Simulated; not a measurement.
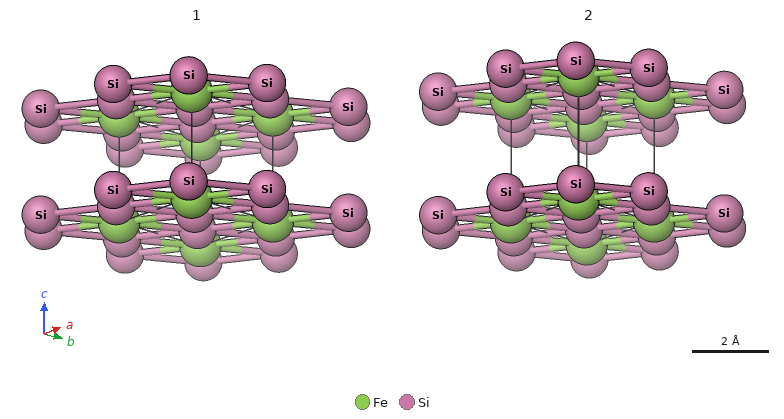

Two geometries of crystalline FeSi2 (a generated structure, set up in P6/mmm) (coarse preliminary run), drawn at one scale. One is the start of a relaxation, the other its converged end. A ball-and-stick model of the cell of the calculation, seen from a free direction.

Method: DFT PBE, scalar-relativistic, plane waves, PAW. Set-up: plane-wave cutoff 420 eV; k-point mesh 6 × 6 × 6; occupations gaussian; smearing width 0.1 eV; collinear spin; cell and atoms relaxed; force threshold 0.04 eV/Å; at most 70 steps.

Q: Which geometry has the lower energy?

A: Structure 1 is the relaxed one. No atom moves by more than 0.005 Å relative to the cell. The volume changes by −0.8 %, with a = b 3.791 → 4.077 Å (+7.5 %), c 3.329 → 2.856 Å (−14.2 %). Near-neighbour distances that change, for instance: Si–Si 3.329 → 2.856 Å, Fe–Si 2.189 → 2.354 Å, Si–Si 2.189 → 2.354 Å. The space group stays P6/mmm (No. 191). After 6 accepted moves (8 points after the start) the energy has fallen by 0.977 eV per cell of the calculation. All forces vanish by symmetry, so only the cell relaxes. The pressure goes from 28.19 to 0.07 GPa. The SCF was repeated twice at an unchanged geometry on a basis and grid sized afresh for the cell, which shifted the energy by 5.5 meV per cell of the calculation at most. The program noted that the starting moments weren't kept. The run took 43 s on 1 thread of Intel(R) Xeon(R) Platinum 8259CL CPU @ 2.50GHz (Skylake/Cascade Lake) (shared host), peak memory 0.4 GiB.
